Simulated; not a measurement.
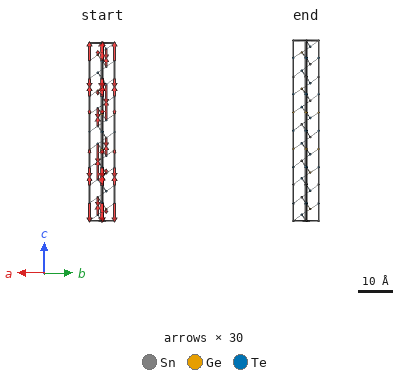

The structure of a crystal of Sn$_{3}$Ge$_{2}$Te$_{5}$ (a generated structure, set up in R-3m) (coarse preliminary run) before (left) and after (right) a relaxation, at one scale. The red arrows give the displacements (the part carried along by the change of the cell is left out), magnified 30 times.

Style: ball-and-stick. Shown: the conventional cell (3 times the calculation's cell), from a free direction. Lengths and directions refer to the drawn axes.

The calculation used an electronic-structure code, DFT PBE, scalar-relativistic, plane waves, PAW.

The input:
```yaml
crystal:
  lattice:
    - [2.18639822, 1.2623176, 17.85186672]
    - [-2.18639822, 1.2623176, 17.85186672]
    - [0.0, -2.5246352, 17.85186672]
  atoms:
    - { symbol: Sn, position: [0.0, 0.0, 0.0] }
    - { symbol: Sn, position: [0.2, 0.2, 0.2] }
    - { symbol: Sn, position: [0.8, 0.8, 0.8] }
    - { symbol: Ge, position: [0.6, 0.6, 0.6] }
    - { symbol: Ge, position: [0.4, 0.4, 0.4] }
    - { symbol: Te, position: [0.3, 0.3, 0.3] }
    - { symbol: Te, position: [0.9, 0.9, 0.9] }
    - { symbol: Te, position: [0.5, 0.5, 0.5] }
    - { symbol: Te, position: [0.1, 0.1, 0.1] }
    - { symbol: Te, position: [0.7, 0.7, 0.7] }
basis:
  ecutwfc: 420
kpoints:
  mp_grid: { grid: [6, 6, 6] }
hamiltonian:
  xc: pbe
scf:
  occupations: { method: gaussian, width: 0.1 }
  lower_state_search: "off"
output:
  forces: true
  stress: true
  eigenvalues: true
relax:
  adjacent_minimum: "off"
  f_tol: 0.04
  max_steps: 70
  cell: { stress_tol: 0.4 }
```

Launched with:
```bash
dft run input.yaml --threads 4 --pin off --max-ram 8192MiB --backend cpu --events-out ev --progress --plain --runs-dir out
```

> Describe what moved and what it gained.

The largest moves relative to the cell, 0.20 Å, are those of Te7 and Te9. Te7 goes along +c. Largest moves by element: Te 0.20 Å, Sn 0.10 Å, Ge 0.05 Å. Cell: a = b 4.373 → 4.418 Å (+1.0 %), c 53.556 → 54.313 Å (+1.4 %). Volume +3.5 %. Some distances before and after: Sn1–Te10 3.092 → 3.193 Å, Ge4–Te6 3.092 → 3.037 Å. Bond angles that change, for instance: Sn1–Te6–Ge4 180.0° → 175.9°, Ge4–Te6–Ge4 90.0° → 93.3°, Te6–Ge4–Te6 90.0° → 93.3°. The space group stays R-3m (No. 166). The energy falls by 28.0 meV per atom in 2 accepted moves (3 points after the start). The largest force component goes from 0.73 to 0.018 eV/Å. The pressure goes from 1.87 to −0.09 GPa. At 1 point the geometry stayed and the basis and grid were re-selected for the new cell (energy shift of 0.2 meV per atom at most each time).

The PBE cell relaxation behind this (10 atoms in its input) took 1.8 min (wall time) on 4 threads of Intel Xeon at 2.5 GHz (Skylake/Cascade Lake), with a peak memory of 1.3 GiB. The host was shared, so the time is rough. The program was a development build.
